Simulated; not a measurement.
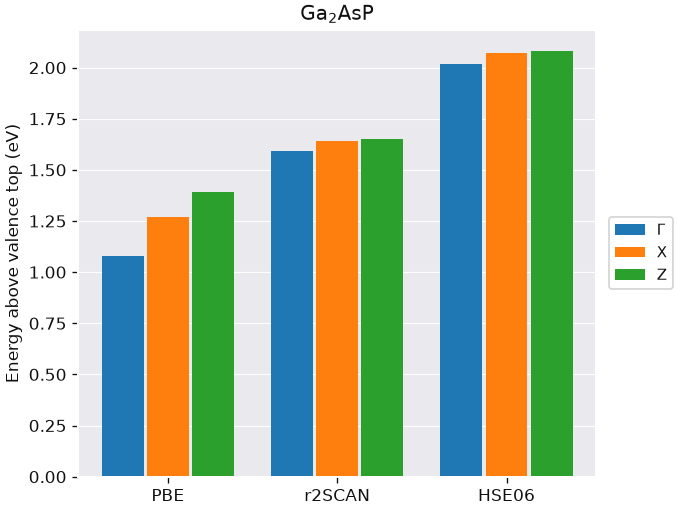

Lowest conduction level at each named k point, counted from the valence-band top at Γ, by several methods on one cell of Ga₂AsP (ordered alloy on zincblende lattice), space group P-4m2, 8 atoms in the cell, relaxed with r2SCAN; a = 3.932 Å, c = 11.104 Å (tetragonal axes). All runs are without spin-orbit coupling and carry no moments.

```
method  program  Γ (eV)  X (eV)  Z (eV)
   PBE  unnamed    1.08    1.27    1.39
r2SCAN  unnamed    1.59    1.64    1.65
 HSE06  unnamed    2.02    2.07    2.08
```

Question: Estimate the PBE0 values. It was run as: PBE0, built-in PAW set, 4×4×2 k mesh, 420 eV cutoff, fixed occupations.

Answer: PBE0 keeps the long-range exact exchange that HSE06 screens off, so it lies above HSE06, here by 0.64 eV at Γ. PBE0 gives 2.66 eV at Γ, 2.72 eV at X and 2.75 eV at Z, which is +1.58 eV from PBE at Γ.

Question: Does PBE0 shift these levels rigidly from PBE?

Answer: The shifts are +1.58 eV at Γ, +1.45 eV at X and +1.36 eV at Z, and at points that aren't plotted +1.50 eV (R), +1.27 eV (M) and +1.36 eV (A): over the named points that both runs hold, a spread of 0.31 eV on a mean of 1.42 eV, so one shift describes them only roughly.

Question: How do the methods rank at Γ?

Answer: From low to high: PBE 1.08, r2SCAN 1.59, HSE06 2.02, PBE0 2.66 eV.

Settings. PBE: built-in PAW set, 6×6×2 k mesh, 420 eV cutoff, Fermi-Dirac smearing of 0.02 eV. r2SCAN: built-in PAW set, 6×6×2 k mesh, 500 eV cutoff, fixed occupations. HSE06: built-in PAW set, 4×4×2 k mesh, 420 eV cutoff, fixed occupations.

Spin-orbit coupling is left out, which matters for As. The cell was built by a generator and needn't be a form met in nature. r2SCAN, HSE06 and PBE0: the PAW data sets were made with another functional. LDA, GGA and most meta-GGA functionals understate gaps. HSE06 and PBE0: the k mesh is thin for exact exchange.

Wall times with 8 atoms in the input: r2SCAN single point, 12 s; PBE band structure, 16 s; PBE0 single point, 1.7 min; HSE06 single point, 1.7 min. They ran on 4 threads of Arm Neoverse V2. Launch command: `dft run input.yaml --threads 4 --pin off --max-ram 6451MiB --backend cpu --events-out ev --progress --plain --runs-dir out`. Each time covers all that its run computed. The hosts were shared with other jobs. The program was a development build.
